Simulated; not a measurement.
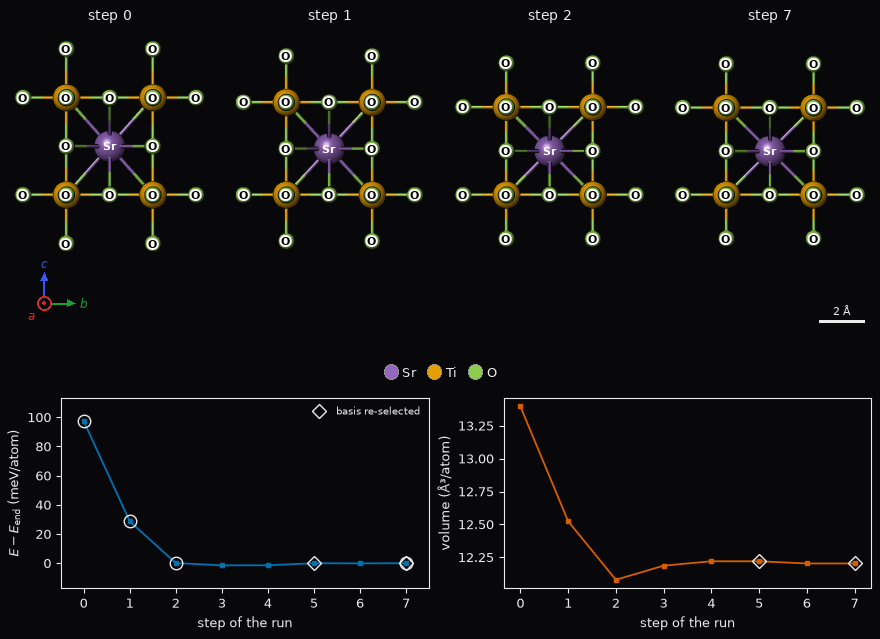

Frames of a relaxation of a crystal of SrTiO$_{3}$ (a generated structure, set up in P4/mmm) (coarse preliminary run), marked on the history of the run. A ball-and-stick model of the cell of the calculation, seen along the a axis.

Computed with an electronic-structure code, DFT PBE, scalar-relativistic, plane waves, PAW. Set-up: plane-wave cutoff 420 eV; k-point mesh 4 × 4 × 4; occupations gaussian; smearing width 0.1 eV; collinear spin; cell and atoms relaxed; force threshold 0.04 eV/Å; at most 70 steps.

### What happens along the run?

No atom moves by more than 0.005 Å relative to the cell. The drawn cell changes as follows: a = b 3.906 → 3.937 Å (+0.8 %), c 4.390 → 3.937 Å (−10.3 %); the volume changes by −8.9 %. Near-neighbour distances that change, for instance: O–Ti 2.195 → 1.968 Å, O–Sr 2.938 → 2.784 Å, Sr–Ti 3.528 → 3.409 Å, O–Sr 2.762 → 2.784 Å. Bond angles that change, for instance: Sr–O–Sr 96.7° → 90.0°, Sr–O–Sr 83.3° → 90.0°. The space group (tolerance 0.01 Å) goes from P4/mmm (No. 123) to Pm-3m (No. 221). After 5 accepted moves (7 points after the start) the energy has fallen by 97.6 meV per atom. All forces vanish by symmetry, so only the cell relaxes. Pressure: −10.26 GPa at the start and −0.01 GPa at the end. The SCF was repeated twice at an unchanged geometry on a basis and grid sized afresh for the cell, which shifted the energy by 1.4 meV per atom at most. The program noted that the starting moments weren't kept. Cost: 38 s on 1 thread of Arm Neoverse V1, with other jobs on the host, peak memory 0.36 GiB. Energy changes below include the shifts from bases selected anew. From step 0 to 1: volume −6.5 %, energy −68.8 meV per atom. From step 1 to 2: volume −3.6 %, energy −28.6 meV per atom. From step 2 to 7: volume +1.0 %, energy −0.2 meV per atom.
